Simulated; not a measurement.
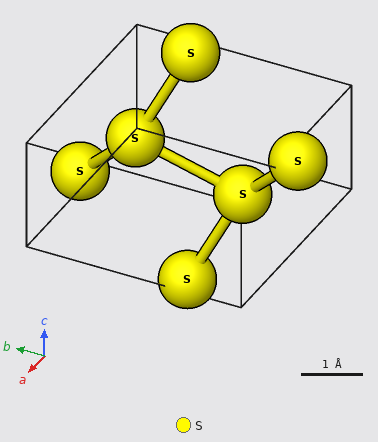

**Figure 1.** The structure as given in the input (ball-and-stick view of the cell 2 times as large as that of the calculation, set on its symmetry axes, seen at an oblique angle). Near neighbours in the crystal (not all of them lie inside the picture): S has 6 S at 2.06 Å.

## S: single-point calculation

The run: single-point calculation of S (2 atoms in the cell). Method and program: DFT, PBE, plane waves, PAW.

The run did not end well.

Input file:
```yaml
crystal:
  lattice:
    - [-1.9943147829, 1.9943147829, 1.0282172962]
    - [1.9943147829, -1.9943147829, 1.0282172962]
    - [1.9943147829, 1.9943147829, -1.0282172962]
  atoms:
    - { symbol: S, position: [-0.375, -0.125, -0.25] }
    - { symbol: S, position: [0.375, 0.125, 0.25] }
  symmetry: { detect: false }
kpoints:
  mp_grid: { grid: [17, 17, 17] }
scf:
  occupations: { method: fermi_dirac, width: 0.1 }
hamiltonian:
  xc: pbe
  pseudopotentials: { kind: paw }
output:
  forces: true
  stress: true
  eigenvalues: true
basis:
  ecutwfc: "800 eV"
```

Run as:
```bash
dft run input.yaml --threads 1 --pin off --max-ram 2048MiB --backend cpu --events-out ev --progress --plain --runs-dir out
```

What the program printed:
```
Engine: dft, aarch64-unknown-linux-gnu
Pseudopotentials: kind: paw
Pseudopotential: S, paw, valence charge 6, recommended cutoff 420 eV (normal), S.paw
Functional definition: PBE
  parameter kappa = 0.804
  parameter beta = 0.06672455060314922
  exchange = pbe_x(kappa = kappa, mu = beta*pi^2/3)
  correlation = pbe_c(beta = beta)
Crystal: 2 atoms, lattice volume = 16.358 Å³
Basis set: ecut = 800 eV, 829 PW (Γ), exchange–correlation on 60×60×60 points (8 copies of the dense FFT grid, shifted against one another)
Bands: 10, of which v1, the nominal top of the filled ones, is band 6 counted from 1 (5 counted from 0)
Symmetry: 1 space group operations
k-points: 2457 of 4913 (time reversal used)
Non-local potential: S, projectors of the file, l = 0: 2, l = 1: 2, l = 2: 2
PAW form: soft (Blöchl's): semilocal exchange-correlation on the pseudo side does not see the compensation charge
PAW one-centre angular grid: S, 110 points (default); XC on 64 Gauss nodes
Initial density: superposition of atomic densities (neutral atoms: chi_scale 0, normalization atom), corrected by the library's trained network
Initial wavefunctions: pseudopotential atomic-orbital guess
Functional: x = pbe(κ = 0.804, μ = 0.2195149727645171), c = pbe(β = 0.06672455060314922)
SCF iter   1: F=—  HF=-1795.804856 eV  |F-HF|=—  |Δ(HF+E_count)|=         —  Δρ=1.27e-2  dr2=1.34e-2  ethr=1.77e-3  ⟨swp⟩=5.1  Hψ=180029  notcnv=0
preconditioner: auto → none  [metal: Δε(μ)=0.011 eV  Ē_g=16.480 eV  σ=0.100 eV  W_gap=0.03  n_scr=4 (ndim 8)  ℏωp=31.8 eV  f_vac=0.000  D(μ)=0.72/eV (n_scr^D=4)  sad-step TF]
SCF iter   2: F=—  HF=-1795.787795 eV  |F-HF|=—  |Δ(HF+E_count)|=   1.71e-2  Δρ=7.49e-3  dr2=4.75e-3  ethr=1.12e-4  ⟨swp⟩=1.0  Hψ=44235  notcnv=0
SCF iter   3: F=—  HF=-1795.789439 eV  |F-HF|=—  |Δ(HF+E_count)|=   1.64e-3  Δρ=4.16e-4  dr2=1.79e-5  ethr=3.96e-5  ⟨swp⟩=2.1  Hψ=39185  notcnv=0
SCF iter   4: F=—  HF=-1795.789451 eV  |F-HF|=—  |Δ(HF+E_count)|=   1.19e-5  Δρ=1.06e-4  dr2=1.36e-6  ethr=1.49e-7  ⟨swp⟩=2.6  Hψ=40139  notcnv=0
iter 5 did not close the SCF: its close was put off for the readings that it lacked (scf_convergence_deferred on its scf_iter line)
SCF iter   5: F=-1795.789450 eV  HF=-1795.789450 eV  |F-HF|=1.96e-8  |Δ(HF+E_count)|=   6.00e-7  Δρ=1.86e-5  dr2=3.68e-8  ethr=1.13e-8  ⟨swp⟩=2.1  Hψ=39238  notcnv=0
SCF iter   6: F=-1795.789450 eV  HF=-1795.789450 eV  |F-HF|=1.87e-10  |Δ(HF+E_count)|=   1.44e-8  Δρ=1.43e-6  dr2=3.19e-10  ethr=3.07e-10  ⟨swp⟩=2.5  Hψ=94656  notcnv=0
the search or the solves at the SCF's close seem to have found levels that the self-consistency loop had missed (the run counts 4). By its estimate they hold under 1e-12 electrons; where the run keeps them, the occupations were computed again with them
SCF 1 converged in 6 iterations: F = -1795.789450 eV  dr2 = 3.19e-10
  greatest PAW one-centre occupation: 0.891 electrons in one spin orbital (limit 2), on the S atom at site 0 (counted from 0), in its partial waves of l = 0
```

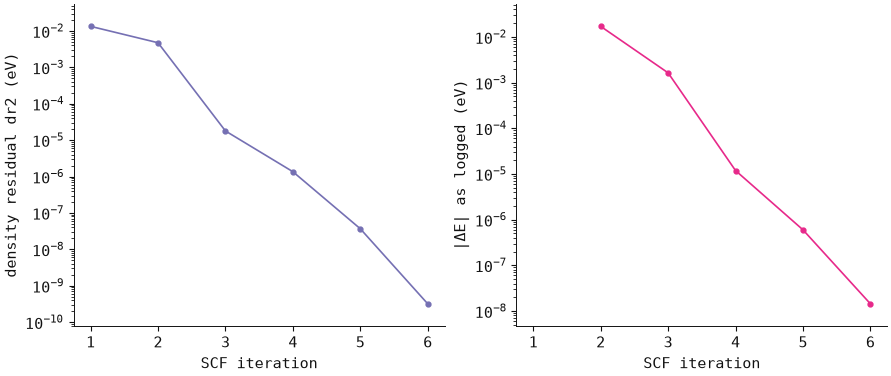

**Figure 2.** Convergence of the self-consistent field: density residual dr2 and size of the energy change against the SCF iteration. The residual falls at every step. The field converged; the run failed or was cut off later.

```
SCF converged after 6 iterations
Free energy (F): -1795.789450 eV
Harris-Foulkes:  -1795.789450 eV  (|F-HF|=1.87e-10)
Internal energy: -1795.765546 eV  (E = F + TS)
E sigma→0 (E₀):  -1795.777498 eV
Entropy (-TS):   -0.023904 eV (-11.952 meV/atom)
Fermi energy:    23.682833 eV
--- Per-component energies (eV) ---
  E_band       = 153.669624
  E_kinetic    = 256.437069
  E_local      = 24.394919  (includes V_loc(G=0)·N_el)
  E_nonlocal   = 58.448909
  E_hartree    = 9.792627
  E_xc         = -208.205700
  E_vxc        = -193.919995  (∫ρ·V_xc dr)
  E_paw        = -1201.693907  (= ΣΔE_a)
  E_vpaw       = -11.276559  (= ΣTr[D̂ρ^β])
  E_aug_tail   = 0.000001  (compensation charges beyond the density's cutoff)
  E_ewald      = -734.939463
  E_smearing   = -0.023904  (= −TS)
  E_closure    = 0.000000  (closes the sum)
  Σ components = -1795.789450   (vs F -1795.789450, Δ=0.00e0)
--- Forces (eV/Å), atoms counted from 1 ---
  atom   1  S     -0.00000735    -0.00000594    -0.00000000
  atom   2  S      0.00000734     0.00000596     0.00000001
  max |Σ_I F_I| component: 2.13e-8 eV/Å
--- Stress (GPa, compression-positive) ---
      195.721236      -0.000000       0.000022
       -0.000000     195.721237      -0.000018
        0.000022      -0.000018     195.778317
  P = ⅓ Tr σ = 195.7403 GPa (1957.403 kbar)
--- Band table (eV; the first three rows and the last of 2457) ---
  k-point 0: bands = ["-3.1870", "12.3235", "12.5678", "12.5678", "20.0158", "28.0169", "28.3261", "28.3261", "31.3877", "31.8015"]
  k-point 1: bands = ["-3.1268", "11.0347", "12.6238", "13.6786", "20.3491", "26.4911", "27.9066", "29.8556", "31.6500", "31.7595"]
  k-point 2: bands = ["-2.9464", "9.5510", "12.7918", "14.6645", "21.3111", "24.8787", "26.9561", "31.2813", "31.6440", "32.1348"]
  k-point 2456: bands = ["3.9050", "10.7196", "11.5526", "14.4932", "16.5061", "21.2774", "23.5189", "24.1216", "27.2109", "32.0162"]
```

Outcome:

| quantity | value |
| --- | --- |
| outcome | stopped at the time limit |
| space group (tolerance 0.01 Å) | I4₁/amd (141) |
| electrons treated | 12 |
| free energy | −1795.7895 eV |
| Fermi energy | 23.683 eV |
| pressure | 195.74 GPa |
| largest force (length of the vector) | under 0.001 eV/Å |
| hardware | 1 thread of Arm Neoverse V2, 112 GiB of memory available, shared host |
| wall time | 2.1 min |
| peak memory | 1.6 GiB |

Settings noted for this run: basis.ecutwfc = "800 eV", crystal.symmetry = {"detect": false}. The run was cut off by its time limit, so the output is incomplete. Warnings of the run: Warning: RAYON_NUM_THREADS=1 ignored (pool sized by the plan → 1); use --threads N.
